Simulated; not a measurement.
**Ti₃Al: a changed input and its effect**

System: Ti₃Al (4 atoms in the cell).
Method of the first run: DFT PBE, scalar-relativistic, plane waves, PAW, no spin polarisation.

The structure was made by a generator, so it may or may not be a known phase. Text and figures count atoms from 1; the logs count them from 0 in places.

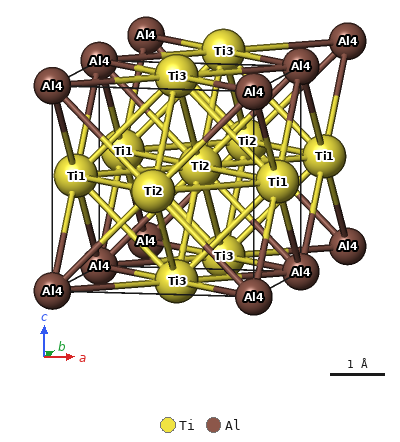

The input geometry (ball-and-stick view of the cell of the calculation, repeated 1 × 2 × 1, seen slightly off an axis; atoms are numbered from 1 in the order of the input). Near neighbours in the crystal (not all of them lie inside the picture): Ti has 4 Al at 2.74 Å and 8 Ti at 2.74 Å; Al has 12 Ti at 2.74 Å.

Input file, the first run:
```yaml
crystal:
  lattice:
    - [3.88121126, 0.0, 0.0]
    - [0.0, 3.88121126, 0.0]
    - [0.0, 0.0, 3.88121126]
  atoms:
    - { symbol: Ti, position: [0.0, 0.5, 0.5] }
    - { symbol: Ti, position: [0.5, 0.0, 0.5] }
    - { symbol: Ti, position: [0.5, 0.5, 0.0] }
    - { symbol: Al, position: [0.0, 0.0, 0.0] }
basis:
  ecutwfc: 420
kpoints:
  mp_grid: { grid: [4, 4, 4] }
hamiltonian:
  xc: pbe
scf:
  occupations: { method: gaussian, width: 0.1 }
  lower_state_search: "off"
output:
  forces: true
  stress: true
  eigenvalues: true
```

Command:
```bash
dft run input.yaml --threads 1 --pin off --max-ram 2560MiB --backend cpu --events-out ev --progress --plain --runs-dir out
```

Hardware: 1 thread of Intel Xeon (Emerald Rapids), 32 GiB of memory available, shared host.

Output, shortened to warnings, some set-up lines, iterations and results (the first run):
```
Basis set: ecut = 420 eV, 1189 PW (Γ), exchange–correlation on 54×54×54 points (8 copies of the dense FFT grid, shifted against one another)
Symmetry: 48 space group operations
k-points: 10 of 64
Initial density: superposition of atomic densities (neutral atoms: chi_scale 0, normalization atom), corrected by the library's trained network
[...]
SCF iter   1: F=—  HF=-8037.124850 eV  |F-HF|=—  |Δ(HF+E_count)|=         —  Δρ=2.31e-3  dr2=2.20e-3  ethr=1.77e-3  ⟨swp⟩=4.5  Hψ=1006  notcnv=0
SCF iter   2: F=—  HF=-8037.124435 eV  |F-HF|=—  |Δ(HF+E_count)|=   4.15e-4  Δρ=1.46e-3  dr2=1.03e-3  ethr=5.65e-6  ⟨swp⟩=1.1  Hψ=321  notcnv=0
SCF iter   3: F=—  HF=-8037.124341 eV  |F-HF|=—  |Δ(HF+E_count)|=   9.35e-5  Δρ=1.91e-4  dr2=1.84e-5  ethr=2.63e-6  ⟨swp⟩=2.0  Hψ=265  notcnv=0
SCF iter   4: F=—  HF=-8037.124395 eV  |F-HF|=—  |Δ(HF+E_count)|=   5.40e-5  Δρ=5.31e-5  dr2=1.34e-6  ethr=4.73e-8  ⟨swp⟩=2.3  Hψ=334  notcnv=0
SCF iter   5: F=-8037.124395 eV  HF=-8037.124395 eV  |F-HF|=4.70e-8  |Δ(HF+E_count)|=   1.17e-7  Δρ=1.28e-5  dr2=9.62e-8  ethr=3.45e-9  ⟨swp⟩=2.0  Hψ=306  notcnv=0
SCF iter   6: F=-8037.124395 eV  HF=-8037.124395 eV  |F-HF|=1.74e-9  |Δ(HF+E_count)|=   2.30e-8  Δρ=3.31e-6  dr2=3.16e-9  ethr=2.47e-10  ⟨swp⟩=2.9  Hψ=805  notcnv=0
SCF 1 converged in 6 iterations: F = -8037.124395 eV  dr2 = 3.16e-9
SCF converged after 6 iterations
Free energy (F): -8037.124395 eV
Harris-Foulkes:  -8037.124395 eV  (|F-HF|=1.74e-9)
Internal energy: -8037.093522 eV  (E = F + TS)
E sigma→0 (E₀):  -8037.108959 eV
Entropy (-TS):   -0.030873 eV (-7.718 meV/atom)
Fermi energy:    14.153086 eV
--- Per-component energies (eV) ---
  E_band       = -401.324591
  E_kinetic    = 855.738810
  E_local      = -2611.372836  (includes V_loc(G=0)·N_el)
  E_nonlocal   = 37.684989
  E_hartree    = 1119.786030
  E_xc         = -337.357698
  E_vxc        = -401.782487  (∫ρ·V_xc dr)
  E_paw        = -3613.398977  (= ΣΔE_a)
  E_vpaw       = -521.162533  (= ΣTr[D̂ρ^β])
  E_aug_tail   = 0.000383  (compensation charges beyond the density's cutoff)
  E_ewald      = -3488.174223
  E_smearing   = -0.030873  (= −TS)
  E_closure    = -0.000000  (closes the sum)
  Σ components = -8037.124395   (vs F -8037.124395, Δ=0.00e0)
--- Forces (eV/Å), atoms counted from 1 ---
  atom   1  Ti     0.00000000     0.00000000     0.00000000
  atom   2  Ti     0.00000000    -0.00000000    -0.00000000
  atom   3  Ti     0.00000000     0.00000000     0.00000000
  atom   4  Al    -0.00000000    -0.00000000    -0.00000000
  max |Σ_I F_I| component: 5.15e-29 eV/Å
--- Stress (GPa, compression-positive) ---
       18.341322       0.000000       0.000000
        0.000000      18.341322       0.000000
        0.000000       0.000000      18.341322
  P = ⅓ Tr σ = 18.3413 GPa (183.413 kbar)
```

The input of the second run differs as follows (lines with − go, lines with + come):
```diff
-    - [3.88121126, 0.0, 0.0]
-    - [0.0, 3.88121126, 0.0]
-    - [0.0, 0.0, 3.88121126]
+    - [4.0528045027, 0.0, 0.0]
+    - [0.0, 4.0528045027, 0.0]
+    - [0.0, 0.0, 4.0528045027]
-    - { symbol: Ti, position: [0.0, 0.5, 0.5] }
-    - { symbol: Ti, position: [0.5, 0.0, 0.5] }
-    - { symbol: Ti, position: [0.5, 0.5, 0.0] }
+    - { symbol: Ti, position: [0.0, 0.5, 0.5], spin: 1.0 }
+    - { symbol: Ti, position: [0.5, 0.0, 0.5], spin: 1.0 }
+    - { symbol: Ti, position: [0.5, 0.5, 0.0], spin: 1.0 }
+  populations: true
+magnetization:
+  spin_polarized: true
```

How does the second run compare with the first run?

With the same functional and potentials, the second run lies 103.4 meV per atom lower. The pressure goes from 18.34 to −0.15 GPa. The volume per atom goes from 14.62 to 16.64 Å³. With spin allowed, the absolute moment of the cell comes to 0.21 μB. The SCF takes 18 iterations against 6. The plane waves at Γ go from 1189 to 1309. The two runs start from different initial densities, which also moves the count.

Output, shortened to warnings, some set-up lines, iterations and results (the second run):
```
Basis set: ecut = 420 eV, 1309 PW (Γ), exchange–correlation on 60×60×60 points (8 copies of the dense FFT grid, shifted against one another)
Symmetry: 48 space group operations
k-points: 10 of 64
Initial density: superposition of atomic densities (chi_scale 0.1, normalization cell)
[...]
SCF iter   1: F=—  HF=-8037.623872 eV  |F-HF|=—  |Δ(HF+E_count)|=         —  Δρ=6.43e-2 (↑6.43e-2 ↓3.02e-2)  dr2=1.55e0  dr2_m=1.20e0  M=0.991 μB ∫|m|=1.033 μB  β_m=0.30  …
SCF iter   2: F=—  HF=-8037.494986 eV  |F-HF|=—  |Δ(HF+E_count)|=   1.29e-1  Δρ=4.45e-2 (↑4.45e-2 ↓2.71e-2)  dr2=6.28e-1  dr2_m=6.97e-1  M=0.788 μB ∫|m|=0.838 μB  β_m=0.30  …
SCF iter   3: F=—  HF=-8037.436527 eV  |F-HF|=—  |Δ(HF+E_count)|=   5.85e-2  Δρ=2.71e-2 (↑2.31e-2 ↓2.71e-2)  dr2=1.21e-1  dr2_m=3.65e-1  M=0.755 μB ∫|m|=0.799 μB  β_m=0.30  …
SCF iter   4: F=—  HF=-8037.466885 eV  |F-HF|=—  |Δ(HF+E_count)|=   3.04e-2  Δρ=2.10e-2 (↑2.10e-2 ↓1.68e-2)  dr2=1.36e-2  dr2_m=2.17e-1  M=0.668 μB ∫|m|=0.709 μB  β_m=0.30  …
SCF iter   5: F=—  HF=-8037.493752 eV  |F-HF|=—  |Δ(HF+E_count)|=   2.69e-2  Δρ=1.43e-2 (↑1.43e-2 ↓1.42e-2)  dr2=1.57e-3  dr2_m=1.23e-1  M=0.613 μB ∫|m|=0.646 μB  β_m=0.30  …
[... 9 lines ...]
SCF iter  15: F=-8037.538058 eV  HF=-8037.538058 eV  |F-HF|=2.50e-8  |Δ(HF+E_count)|=   1.20e-6  Δρ=8.46e-6 (↑8.46e-6 ↓7.31e-6)  dr2=3.34e-9  dr2_m=3.74e-8  M=0.220 μB …
SCF iter  16: F=-8037.538058 eV  HF=-8037.538058 eV  |F-HF|=2.91e-9  |Δ(HF+E_count)|=   2.84e-7  Δρ=2.62e-6 (↑2.62e-6 ↓2.53e-6)  dr2=1.13e-10  dr2_m=4.02e-9  M=0.215 μB …
SCF iter  17: F=-8037.538058 eV  HF=-8037.538058 eV  |F-HF|=1.69e-10  |Δ(HF+E_count)|=   3.36e-8  Δρ=6.67e-7 (↑6.67e-7 ↓6.36e-7)  dr2=1.36e-11  dr2_m=2.56e-10  M=0.213 μB …
SCF iter  18: F=-8037.538058 eV  HF=-8037.538058 eV  |F-HF|=0.00e0  |Δ(HF+E_count)|=   2.21e-9  Δρ=6.37e-8 (↑6.37e-8 ↓3.99e-8)  dr2=7.74e-13  dr2_m=1.50e-12  M=0.212 μB …
SCF 1 converged in 18 iterations: F = -8037.538058 eV  dr2 = 7.74e-13
SCF converged after 18 iterations
Magnetization: 0.2122 μB (19.6061 up, 19.3939 down)
Absolute magnetization: 0.2123 μB (∫|ρ↑−ρ↓|, with the PAW one-centre terms)
Spin contamination: 0.0001 ħ² per cell (⟨S²⟩ above its minimum at these occupations)
Per-site moments (μB) at R_I (Å): [(0.05346689933540755, 1.1821282880065491), (0.053466899335407186, 1.1821282880065491), (0.0534668993354074, 1.1821282880065491), (0.0021559103515541734, 1.1821282880065491)]
Free energy (F): -8037.538058 eV
Harris-Foulkes:  -8037.538058 eV  (|F-HF|=0.00e0)
Internal energy: -8037.500737 eV  (E = F + TS)
E sigma→0 (E₀):  -8037.519397 eV
Entropy (-TS):   -0.037322 eV (-9.330 meV/atom)
Fermi energy:    12.190310 eV
--- Per-component energies (eV) ---
  E_band       = -482.657795
  E_kinetic    = 842.507415
  E_local      = -2815.349876  (includes V_loc(G=0)·N_el)
  E_nonlocal   = 36.086397
  E_hartree    = 1183.948752
  E_xc         = -332.950251
  E_vxc        = -395.859217  (∫ρ·V_xc dr)
  E_paw        = -3611.256449  (= ΣΔE_a)
  E_vpaw       = -517.940422  (= ΣTr[D̂ρ^β])
  E_aug_tail   = 0.000354  (compensation charges beyond the density's cutoff)
  E_ewald      = -3340.487078
  E_smearing   = -0.037322  (= −TS)
  E_closure    = 0.000000  (closes the sum)
  Σ components = -8037.538058   (vs F -8037.538058, Δ=0.00e0)
--- Forces (eV/Å), atoms counted from 1 ---
  atom   1  Ti     0.00000000     0.00000000     0.00000000
  atom   2  Ti    -0.00000000    -0.00000000    -0.00000000
  atom   3  Ti     0.00000000     0.00000000     0.00000000
  atom   4  Al    -0.00000000    -0.00000000     0.00000000
  max |Σ_I F_I| component: 3.74e-29 eV/Å
--- Stress (GPa, compression-positive) ---
       -0.147259       0.000000       0.000000
        0.000000      -0.147259       0.000000
        0.000000       0.000000      -0.147259
  P = ⅓ Tr σ = -0.1473 GPa (-1.473 kbar)
--- Löwdin populations: 4 sites ---
  site symbol       q [e]    m [muB]
     0     Ti     11.6496     0.0669
     1     Ti     11.6496     0.0669
     2     Ti     11.6496     0.0669
     3     Al      3.7865     0.0047
  spilling = 0.006791 (of n_electrons = 39.000000)
```

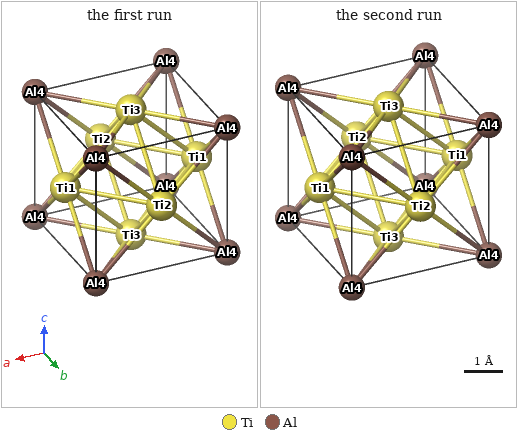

The two input geometries at one scale (ball-and-stick view of the cell of the calculation, seen at an oblique angle). No atom moves by more than 0.005 Å relative to the cell. Cell: a = b = c 3.881 → 4.053 Å (+4.4 %). Volume +13.9 %. Among the contacts that change: Ti1–Al4 2.744 → 2.866 Å, Ti1–Ti2 2.744 → 2.866 Å.

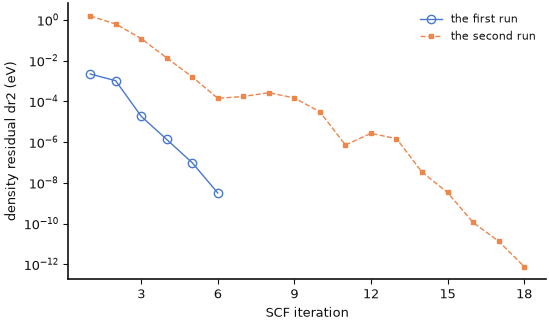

Convergence of the two runs: density residual dr2 against the SCF iteration. The first run takes 6 iterations in all, and the second run takes 18.

The two runs side by side:

| quantity | the first run | the second run |
| --- | --- | --- |
| outcome | converged | converged |
| free energy per atom (eV) | −2009.2811 | −2009.3845 |
| energy per atom, smearing taken to zero (eV) | −2009.2772 | −2009.3798 |
| gap on the mesh (eV) | 0.00 | 0.00 |
| pressure (GPa) | 18.34 | −0.15 |
| volume per atom (Å³) | 14.62 | 16.64 |
| largest force (eV/Å) | 0.000 | 0.000 |
| SCF iterations | 6 | 18 |
| irreducible k-points | 10 | 10 |
| plane waves at Γ | 1189 | 1309 |
| net moment of the cell (μB) | – | 0.21 |
| absolute moment of the cell (μB) | – | 0.21 |
| wall time (shared host) | 0.56 s | 2.3 s |

For the first run: The cell is under a pressure of 18.3 GPa at this level, so it is not at its volume of zero pressure.
